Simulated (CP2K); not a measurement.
TaN

Input

```
&GLOBAL
  PROJECT tan_scf
  RUN_TYPE ENERGY_FORCE
  PRINT_LEVEL LOW
&END GLOBAL
&FORCE_EVAL
  METHOD QS
  STRESS_TENSOR ANALYTICAL
  &DFT
    BASIS_SET_FILE_NAME BASIS_MOLOPT_UZH
    POTENTIAL_FILE_NAME POTENTIAL_UZH
    &MGRID
      CUTOFF 675
      REL_CUTOFF 60
      NGRIDS 5
    &END MGRID
    &QS
      METHOD GPW
      EPS_DEFAULT 1.0E-10
    &END QS
    &KPOINTS
      SCHEME MONKHORST-PACK 9 9 9
      GAMMA_CENTERED T
      SYMMETRY T
      SYMMETRY_BACKEND SPGLIB
    &END KPOINTS
    &SCF
      SCF_GUESS ATOMIC
      EPS_SCF 1.0E-6
      MAX_SCF 100
      ADDED_MOS 13
      CHOLESKY OFF
      EPS_EIGVAL 1.0E-7
      &DIAGONALIZATION ON
        ALGORITHM STANDARD
      &END DIAGONALIZATION
      &MIXING ON
        METHOD BROYDEN_MIXING
        ALPHA 0.4
        BETA 1.5
        NBUFFER 8
      &END MIXING
      &SMEAR ON
        METHOD FERMI_DIRAC
        ELECTRONIC_TEMPERATURE [K] 580.226
      &END SMEAR
    &END SCF
    &XC
      &XC_FUNCTIONAL
        &GGA_X_WC
        &END GGA_X_WC
        &GGA_C_PBE
        &END GGA_C_PBE
      &END XC_FUNCTIONAL
    &END XC
    &PRINT
      &KPOINTS ON
      &END KPOINTS
      &MULLIKEN ON
      &END MULLIKEN
      &MO ON
        ENERGIES T
        OCCUPATION_NUMBERS T
        &EACH
          QS_SCF 0
        &END EACH
        ADD_LAST NUMERIC
      &END MO
      &LOWDIN ON
      &END LOWDIN
      &HIRSHFELD ON
        SHAPE_FUNCTION DENSITY
      &END HIRSHFELD
      &E_DENSITY_CUBE ON
        STRIDE 1
      &END E_DENSITY_CUBE
      &V_HARTREE_CUBE ON
        STRIDE 1
      &END V_HARTREE_CUBE
      &ELF_CUBE ON
        STRIDE 1
      &END ELF_CUBE
    &END PRINT
  &END DFT
  &SUBSYS
    &CELL
      A 3.5230093054 0.0000000000 0.0000000000
      B 1.7615046527 3.0510155562 0.0000000000
      C 1.7615046527 1.0170051854 2.8765250524
      PERIODIC XYZ
    &END CELL
    &COORD
      SCALED
      Ta  0.0000000000 0.0000000000 0.0000000000
      N   0.2500000000 0.2500000000 0.2500000000
    &END COORD
    &KIND Ta
      BASIS_SET TZVP-MOLOPT-PBE-GTH-q13
      POTENTIAL GTH-PBE-q13
    &END KIND
    &KIND N
      BASIS_SET TZVP-MOLOPT-PBE-GTH-q5
      POTENTIAL GTH-PBE-q5
    &END KIND
    &PRINT
      &ATOMIC_COORDINATES ON
      &END ATOMIC_COORDINATES
      &CELL ON
      &END CELL
    &END PRINT
  &END SUBSYS
  &PRINT
    &FORCES ON
    &END FORCES
    &STRESS_TENSOR ON
    &END STRESS_TENSOR
  &END PRINT
&END FORCE_EVAL
```

Launched as:

```sh
OMP_NUM_THREADS=1 cp2k.psmp -i tan_scf.inp -o tan_scf.out
```

Below, planes, directions and counts refer to the conventional cell (a = 4.98 Å, b = 4.98 Å, c = 4.98 Å, α = 90.00°, β = 90.00°, γ = 90.00°).

Space group F-43m; a generated structure, not necessarily the stable one; built by placing these elements on a known structure type; computed pressure about −31 GPa in this cell.

Computed with CP2K 2026.2, Kohn-Sham DFT of a periodic cell, WC, GTH-PBE with UZH-TZVP basis.

In a pseudopotential calculation such maps are meaningful between the atoms, not at the nuclei.

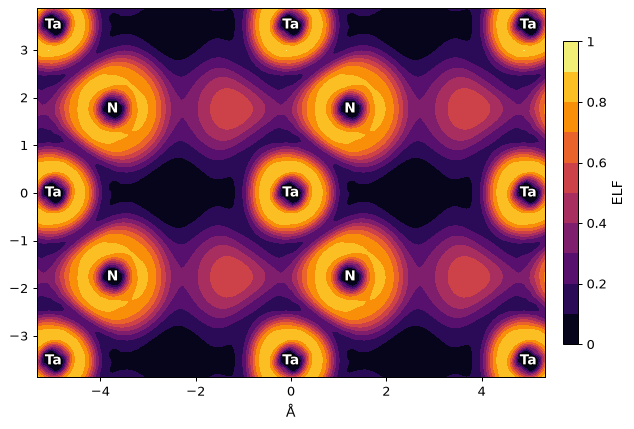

Figure 1. ELF on the (011) plane of the conventional cell.

**Describe what can be read from this map.**

Atoms in the plane: Ta and N.
Ta–N (2.16 Å): the ELF peaks at about 0.85 in the valence shell of N, 0.6 Å from its nucleus, and is about 0.25 at the midpoint; no shared electron pair shows on this line.
The features right at Ta lie inside the core regions, where the map follows smoothed inner orbitals and isn't to be read closely.

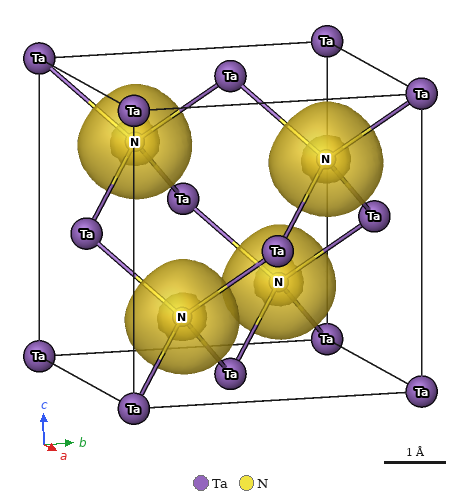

Figure 2. Isosurface of the electron localisation function at 0.65 (yellow), seen slightly off an axis. Only the valence region is drawn (cores and ρ < 0.01 e/Å³ removed). Sticks mark near contacts.

**What do the ELF domains correspond to?**

The surface consists of four regions wrapped around N (the valence shell of each), counted in one cell of 8 atoms. Any copies at cell faces, edges or corners count once.

Time and hardware: the WC single point behind this (2 atoms in its input) took 81 s of wall time on one thread of Arm Neoverse V1. The host was shared, so the time is rough.
